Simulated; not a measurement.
CuPt (space group R-3m, No. 166): the end point of a relaxation with DFT PBE, scalar-relativistic, plane waves, PAW; the starting structure was generated, so it need not be a known form of this composition.

```yaml
crystal:
  lattice:
    - [2.74190, 0.00000, 0.00000]
    - [-1.37095, 2.37455, 0.00000]
    - [0.00000, 0.00000, 12.92401]
  atoms:
    - { symbol: Cu, position: [0.00000, 0.00000, 0.00000] }
    - { symbol: Pt, position: [0.66667, 0.33333, 0.83333] }
    - { symbol: Cu, position: [0.66667, 0.33333, 0.33333] }
    - { symbol: Pt, position: [0.33333, 0.66667, 0.16667] }
    - { symbol: Cu, position: [0.33333, 0.66667, 0.66667] }
    - { symbol: Pt, position: [0.00000, 0.00000, 0.50000] }
```

Describe the stacking along c, naming the columns A, B, C as they first turn up.

Cu(A) – Pt(B) – Cu(C) – Pt(A) – Cu(B) – Pt(C) (six layers in 12.92 Å).

As equal spheres, ABCABC: cubic close packing.

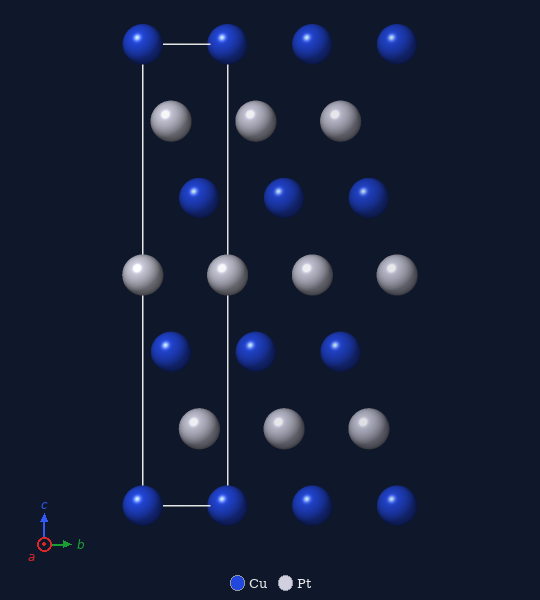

The picture looks along a close-packed row of the hexagonal mesh; c points upwards. Every atom sits on one of the three columns of the mesh; call them A, B, C in the order in which they first turn up. The sequence starts with the first layer at or above the cell's origin.

Cost: the PBE cell relaxation behind this (2 atoms in its input) took 5 min of wall time on one thread of Arm Neoverse V2, with a peak memory of 0.96 GiB. The command was `dft run input.yaml --threads 1 --pin off --max-ram 2560MiB --backend cpu --events-out ev --progress --plain --runs-dir out`. The host was shared with other jobs. The program was a development build.
